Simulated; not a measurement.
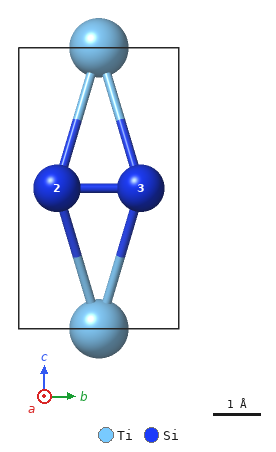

Starting structure of solid TiSi₂ (a generated structure, set up in Pmmm) (coarse preliminary run). A ball-and-stick model of the cell of the calculation, seen along the a axis.

These are results of DFT PBE, scalar-relativistic, plane waves, PAW, not measurements.

Input
```yaml
crystal:
  lattice:
    - [2.07933043, 0.0, 0.0]
    - [0.0, 3.43185181, 0.0]
    - [0.0, 0.0, 6.0258515]
  atoms:
    - { symbol: Ti, position: [0.5, 0.5, 0.0] }
    - { symbol: Si, position: [0.0, 0.23831755, 0.5] }
    - { symbol: Si, position: [0.0, 0.76168245, 0.5] }
basis:
  ecutwfc: 420
kpoints:
  mp_grid: { grid: [8, 6, 4] }
hamiltonian:
  xc: pbe
scf:
  occupations: { method: gaussian, width: 0.1 }
  lower_state_search: "off"
output:
  forces: true
  stress: true
  eigenvalues: true
relax:
  adjacent_minimum: "off"
  f_tol: 0.04
  max_steps: 70
  cell: { stress_tol: 0.4 }
```

Launched with:
```bash
dft run input.yaml --threads 1 --pin off --max-ram 2560MiB --backend cpu --events-out ev --progress --plain --runs-dir out
```

**What does the optimiser find from here?**

Over 17 accepted moves (20 points after the start) the energy falls by 14.614 eV per cell of the calculation. The largest force component goes from 13 to 0.002 eV/Å. The pressure goes from 114.71 to −0.01 GPa. At 3 points the geometry stayed and the basis and grid were re-selected for the new cell (energy shift of 0.434 eV per cell of the calculation at most each time). The largest moves relative to the cell, 0.005 Å, are those of Si2 and Si3. Si3 goes along +b. Ti stays in place. The volume changes by +19.5 %, with a 2.079 → 2.669 Å (+28.4 %), b 3.432 → 5.108 Å (+48.8 %), c 6.026 → 3.769 Å (−37.5 %). Among the contacts that change: Si2–Si3 2.748 → 3.785 Å, Si2–Si3 (another image) 2.646 → 3.605 Å, Si2–Si3 (another image) 1.796 → 2.684 Å, Si2–Si3 (another image) 1.636 → 2.424 Å. The space group stays Pmmm (No. 47). Cost: 57 s on 1 thread of Arm Neoverse V1, with other jobs on the host, peak memory 0.34 GiB.

The structure at the end:

```
Ti Si
1.0
     2.66931    0.00000    0.00000
     0.00000    5.10771    0.00000
     0.00000    0.00000    3.76880
Ti Si
1 2
Direct
  0.50000 0.50000 0.00000
  0.00000 0.23726 0.50000
  0.00000 0.76274 0.50000
```

After the run, drawn alike:

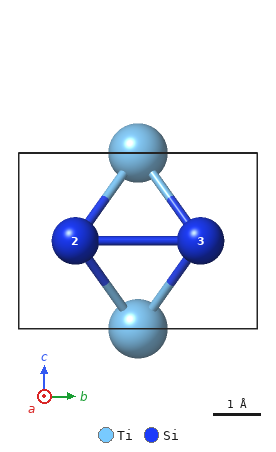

Limits of the set-up: the k-point mesh may be coarse for a cell with partly filled bands.
